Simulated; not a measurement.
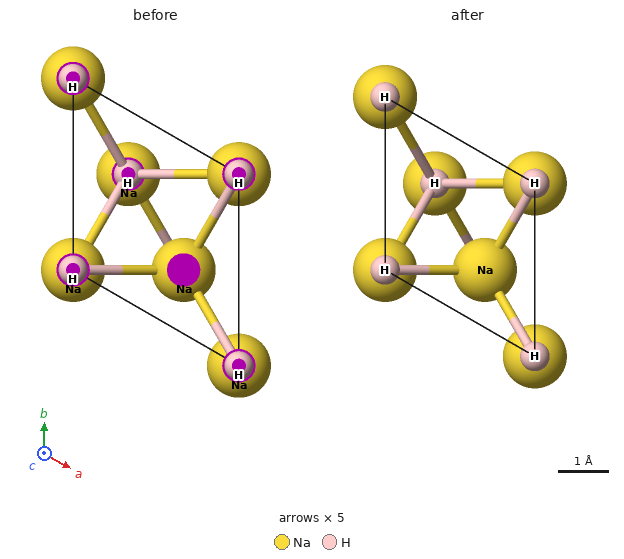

The structure of a crystal of NaH (a generated structure, set up in R3m) (coarse preliminary run) before (left) and after (right) a relaxation, at one scale. The purple arrows give the displacements (the part carried along by the change of the cell is left out), magnified 5 times.

The picture is a ball-and-stick view of the conventional cell (3 times the calculation's cell), seen along the c axis. Lengths and directions refer to the drawn axes.

The calculation used an electronic-structure code, DFT PBE, scalar-relativistic, plane waves, PAW.

Input
```yaml
crystal:
  lattice:
    - [1.94765688, 1.12448023, 6.34177442]
    - [-1.94765688, 1.12448023, 6.34177442]
    - [0.0, -2.24896045, 6.34177442]
  atoms:
    - { symbol: Na, position: [0.73626143, 0.73626143, 0.73626143] }
    - { symbol: Na, position: [0.6055818, 0.6055818, 0.6055818] }
    - { symbol: H, position: [0.0, 0.0, 0.0] }
    - { symbol: H, position: [0.47252286, 0.47252286, 0.47252286] }
basis:
  ecutwfc: 420
kpoints:
  mp_grid: { grid: [6, 6, 6] }
hamiltonian:
  xc: pbe
scf:
  occupations: { method: gaussian, width: 0.1 }
  lower_state_search: "off"
output:
  forces: true
  stress: true
  eigenvalues: true
relax:
  adjacent_minimum: "off"
  f_tol: 0.04
  max_steps: 70
  cell: { stress_tol: 0.4 }
```

Run as
```bash
dft run input.yaml --threads 1 --pin off --max-ram 2560MiB --backend cpu --events-out ev --progress --plain --runs-dir out
```

Q: Summarise the run.

A: The energy falls by 0.719 eV per cell of the calculation in 4 accepted moves (5 points after the start). The largest force component goes from 1.5 to 0.015 eV/Å. Pressure: −2.70 GPa at the start and 0.19 GPa at the end. At 1 point the geometry stayed and the basis and grid were re-selected for the new cell (energy shift of 3.6 meV per cell of the calculation at most each time). The atom that moves furthest relative to the cell is Na1 (0.40 Å along +c). By element the largest moves are Na 0.40 Å, H 0.25 Å. The volume changes by −21.8 %, with a = b 3.895 → 3.518 Å (−9.7 %), c 19.025 → 18.240 Å (−4.1 %). Some distances before and after: Na1–Na2 2.486 → 3.002 Å, Na2–H4 2.531 → 2.139 Å, Na1–H4 2.610 → 2.237 Å, Na2–H3 2.531 → 2.302 Å. The space group stays R3m (No. 160).

Run time: the PBE cell relaxation behind this (4 atoms in its input) took 18 s of wall time on one thread of Intel Xeon at 2.7 GHz, with a peak memory of 0.38 GiB. The host was shared, and the program was a development build.
